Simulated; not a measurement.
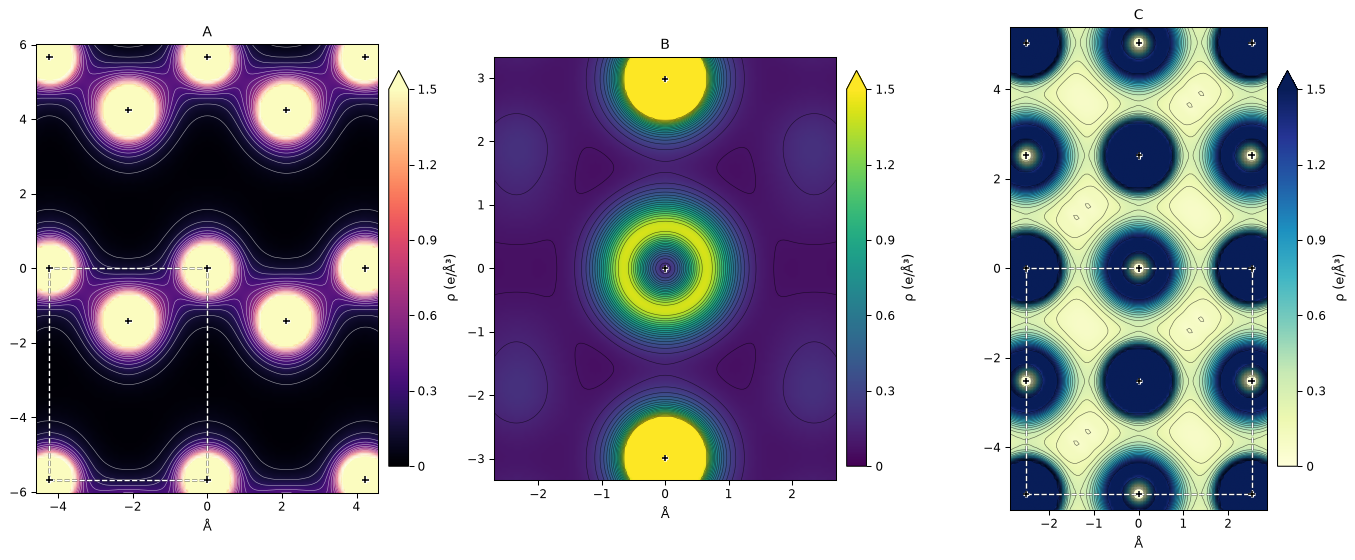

The valence electron density of 3 systems, each on a plane through atoms (crosses mark nuclei in the plane).

All numbers below come from an electronic-structure code, DFT, PBE, plane waves, PAW.

System 1: BaO, the (100) plane of the conventional cell. Space group R-3m; started from the CsCl prototype, which need not be the ambient phase; changed on purpose from its base cell (shear 111 strain +4.0%).

System 2: CuCl, the (001) plane of the conventional cell. Space group Fm-3m; started from the rocksalt prototype, which need not be the ambient phase; changed on purpose from its base cell (hydrostatic strain -0.7%); computed pressure about 4 GPa in this cell; computed without spin polarisation.

```xyz
8
Lattice="5.0455 0.0000 0.0000 0.0000 5.0455 0.0000 0.0000 0.0000 5.0455" Properties=species:S:1:pos:R:3 pbc="T T T"
Cu    0.0000    0.0000    0.0000
Cu    2.5227    2.5227    0.0000
Cu    2.5227    0.0000    2.5227
Cu    0.0000    2.5227    2.5227
Cl    2.5227    0.0000    0.0000
Cl    0.0000    2.5227    0.0000
Cl    0.0000    0.0000    2.5227
Cl    2.5227    2.5227    2.5227
```

System 3: GaAs, the (010) plane of the conventional cell. Space group I-4m2; started from the zincblende prototype, which need not be the ambient phase; changed on purpose from its base cell (biaxial xy strain +5.8%); computed pressure about −4 GPa in this cell.

```
Ga As
1.0
     2.99740   -2.99740    0.00000
     2.99740    2.99740    0.00000
     0.00000    0.00000    5.66617
Ga As
2 2
Direct
  0.00000 0.00000 0.00000
  0.50000 0.50000 0.50000
  0.00000 0.50000 0.25000
  0.50000 0.00000 0.75000
```

> Match each panel to its system.

Panel A is system 3, GaAs: the plane holds Ga and As. Ga–As (2.55 Å): ρ at the midpoint is about 0.43 e/Å³. Panel B is system 1, BaO: the plane holds Ba and O. Ba–O (2.99 Å): ρ at the midpoint is about 0.15 e/Å³. Panel C is system 2, CuCl: the plane holds Cu and Cl. Cu–Cl (2.52 Å): ρ at the midpoint is about 0.31 e/Å³.

Run times: 3 timed runs behind this (PBE single point; inputs of 2 atoms) took 1.1 to 3.5 s of wall time each, on 4 threads of Arm Neoverse N1. Launch command: `dft run input.yaml --threads 4 --pin off --max-ram 3686MiB --backend cpu --events-out ev --progress --plain --runs-dir out`. The hosts were shared, and the program was a development build.
